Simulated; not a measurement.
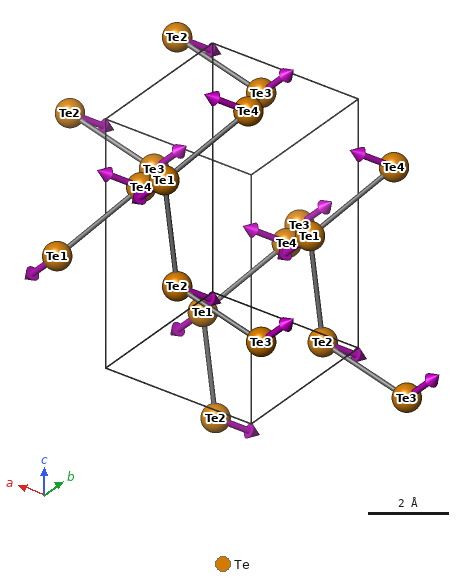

The lowest optical mode of a crystal of Te (a generated structure), space group P4₁22 (No. 91), at the zone centre. Displacements are drawn as purple arrows; their common scale and sign are arbitrary. A ball-and-stick model of the cell of the calculation, seen from a free direction.

The calculation used an electronic-structure code, DFT PBE, scalar-relativistic, plane waves, PAW. (plane-wave cutoff 420 eV; k-point mesh 8 × 8 × 6; occupations gaussian; smearing width 0.01 eV; no spin polarisation)

Frequencies are those without the non-analytic (LO–TO) term.

**Is the structure stable against all modes at this point?**

No. This is the A₂ mode at 48i cm⁻¹, the lowest optical level, infrared-active by symmetry. Atoms of one kind move against one another, with no net shift of their sublattice; the Te–Te bond lengths don't change to first order, so for these it is a bending, tilting or sliding motion. The frequency is imaginary, so the structure is unstable against this distortion. Freezing in the drawn pattern lowers the space group from P4₁22 to P4₁ (No. 76).

Run time: the PBE phonon run behind this took 51 min of wall time on one thread of Arm Neoverse V1, with a peak memory of 2 GiB. The command was `dft run input.yaml --threads 1 --pin off --max-ram 2560MiB --backend cpu --events-out ev --progress --plain --runs-dir out`. The host was shared with other jobs. The program was a development build.
